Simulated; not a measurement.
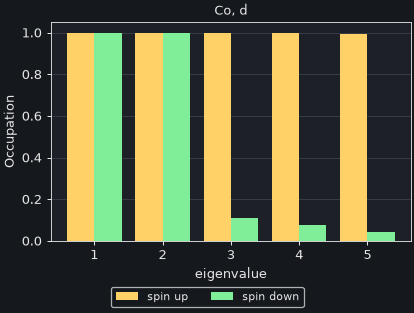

Eigenvalues of the local occupation matrix of the d shell (Löwdin-orthogonalised atomic projectors).

System: K$_{2}$CoF$_{4}$, space group I4/mmm, 7 atoms in the cell.

Space group I4/mmm (No. 139). a = 4.123 Å, b = 4.123 Å, c = 12.656 Å, α = 90.00°, β = 90.00°, γ = 90.00°
| atom | site | symmetry | x | y | z |
| --- | --- | --- | --- | --- | --- |
| F | 4c | mmm. | 0.5000 | 0.0000 | 0.0000 |
| K | 4e | 4mm | 0.5000 | 0.5000 | 0.8569 |
| Co | 2a | 4/mmm | 0.0000 | 0.0000 | 0.0000 |
| F | 4e | 4mm | 0.5000 | 0.5000 | 0.6523 |

Method: DFT with r2SCAN, PAW plane waves, Ueff = 1.97 eV on Co d, spin-polarised, 5×5×5 k mesh, 500 eV cutoff.

How many states of the shell are filled, counting eigenvalues over 0.6?

Counting eigenvalues over 0.6 as filled, Co has 7 filled d states (d⁷), 5 up and 2 down, high spin; the eigenvalues sum to 7.2. The small eigenvalues come from mixing with neighbours' orbitals.

The structure was built from a prototype or by substitution, so it need not be a known phase.

Timing: the run behind this (7 atoms in its input) took 4.1 min of wall time on one thread (processor not recorded). The program was a development build.
